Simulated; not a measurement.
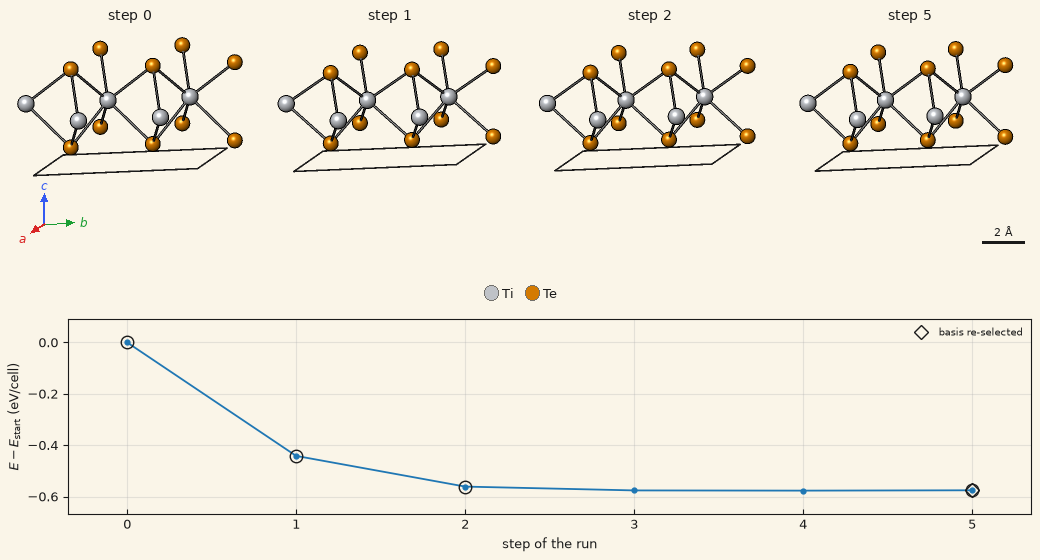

Frames of a relaxation of a slab of composition TiTe$_{2}$, marked on the history of the run. The picture is a ball-and-stick view of the 1 × 2 repeat of the cell, outlined in the plane, without the vacuum, seen slightly off an axis.

These are results of DFT, PBE, plane waves, PAW, not measurements.

Input
```yaml
crystal:
  lattice:
    - [3.98103344, 0.0, 0.0]
    - [-1.99051672, 3.4476760924, 0.0]
    - [0.0, 0.0, 18.0]
  atoms:
    - { symbol: Ti, position: [0.3333333333, 0.6666666667, 0.5] }
    - { symbol: Te, position: [0.6666666667, 0.3333333333, 0.6079720356] }
    - { symbol: Te, position: [0.6666666667, 0.3333333333, 0.3920279644] }
  periodic: [true, true, false]
kpoints:
  mp_grid: { grid: [6, 6, 1] }
hamiltonian:
  xc: pbe
scf:
  occupations: { method: fermi_dirac, width: 0.02 }
relax:
  f_tol: 0.005
  cell: {}
output:
  write_density: true
  write_potential: true
  elf: true
  volumetric_format: npy
```

Q: Describe the path.

A: The largest moves, 0.16 Å, are those of Te2 and Te3. Te2 goes along the normal (−c). Ti stays in place. In the plane the drawn cell goes a 3.981 → 3.761 Å (−5.5 %), b 7.962 → 7.521 Å (−5.5 %). Some distances before and after: Te2–Te3 3.887 → 3.560 Å, Ti1–Te2 3.010 → 2.808 Å. Over 4 accepted moves (5 points after the start) the energy falls by 0.575 eV per cell of the calculation. The largest force component goes from 1.6 to 0.0013 eV/Å. At 1 point the geometry stayed and the basis and grid were re-selected for the new cell (energy shift of 1.3 meV per cell of the calculation at most each time). The program noted that it reset the height of the cell. Energy changes below include the shifts from bases selected anew. From step 0 to 1: Te atoms move most (0.19 Å), energy −0.442 eV per cell of the calculation. From step 1 to 2: energy −0.119 eV per cell of the calculation. From step 2 to 5: Te atoms move most (0.03 Å), energy −14.4 meV per cell of the calculation.

```tsv
step	E − E(0), meV/atom	largest force component, eV/Å	note
0	0.00	1.6432	
1	-147.22	0.1523	
2	-187.04	0.1906	
3	-192.01	0.0433	
4	-192.27	0.0016	
5	-191.83	0.0013	same geometry, new basis
```

Cost: the PBE relaxation behind this (3 atoms in its input) took 7.6 s of wall time on one NVIDIA H100 GPU, with 2 threads of AMD EPYC 7R13 (Zen 3). The host was shared, and the program was a development build.
